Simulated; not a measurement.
# Ge$_{2}$H (slab): what the fields show

Input

```
crystal:
  lattice:
    - [4.0226895335, 0.0, 0.0]
    - [-2.0113447668, 3.4837513276, 0.0]
    - [0.0, 0.0, 17.6842610211]
  atoms:
    - { symbol: Ge, position: [0.3333333333, 0.6666666667, 0.2648830514] }
    - { symbol: Ge, position: [0.6666666667, 0.3333333333, 0.2261898303] }
    - { symbol: H, position: [0.5555555556, 0.4444444444, 0.4497932377], spin: 1.0 }
basis:
  ecutwfc: 420
kpoints:
  mp_grid: { grid: [9, 9, 1] }
hamiltonian:
  xc: pbe
  pseudopotentials: { kind: paw, paw: { folder: soft_1 } }
  dispersion: d3bj
scf:
  occupations: { method: gaussian, width: 0.1 }
output:
  forces: true
  eigenvalues: true
  populations: true
  write_density: true
  write_potential: true
  elf: true
  volumetric_format: npy
magnetization:
  spin_polarized: true
efield:
  axis: 3
  dipole_correction: true
  ramp_width: 0.04
```

Run with:

```sh
dft run input.yaml --threads 1 --pin off --max-ram 3072MiB --backend cpu --events-out ev --progress --plain --runs-dir out
```

A point of a scan over the structure, not its minimum; PAW files of the earlier set (soft_1); spin-polarised.

These are results of an electronic-structure code, DFT PBE+D3(BJ), scalar-relativistic, plane waves, PAW, not measurements.

The density is the valence pseudo-density of a PAW calculation; it isn't the true density close to the nuclei.

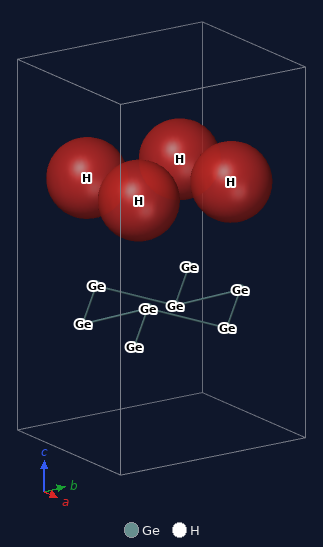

Figure 1. Isosurface of the spin density at +0.03 e/Å³ (red), seen slightly off an axis. Sticks mark near contacts.

> Where is the spin, and how is it ordered?

The largest spin moments sit on H: +0.9 μB in one cell of 3 atoms: a single local moment. The cell of the calculation (3 atoms) carries 1.0 μB of net spin moment.

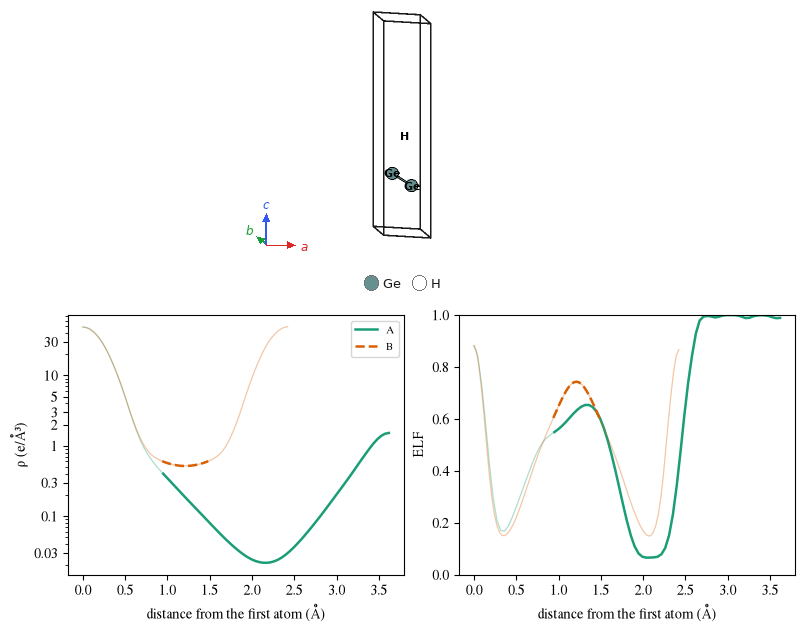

Figure 2. Valence charge density (pseudo) and electron localisation function along straight lines between neighbouring atoms. Thin, pale parts lie inside the atomic spheres. The structure is drawn too.

> Which curve belongs to which contact (Ge–Ge and Ge–H)? The first atom named is at distance zero.

Curve A: Ge–H (3.62 Å): the density is about 0.03 e/Å³ at the midpoint; the ELF climbs to about 1 towards the hydrogen. Curve B: Ge–Ge (2.42 Å): ρ is about 0.52 e/Å³ halfway; the ELF peaks at about 0.75 between the atoms.

A run of the PBE+D3(BJ) single point behind this (3 atoms in its input) took 46 s of wall time on one thread of Arm Neoverse V2, with a peak memory of 0.49 GiB. The host was shared, and the program was a development build.
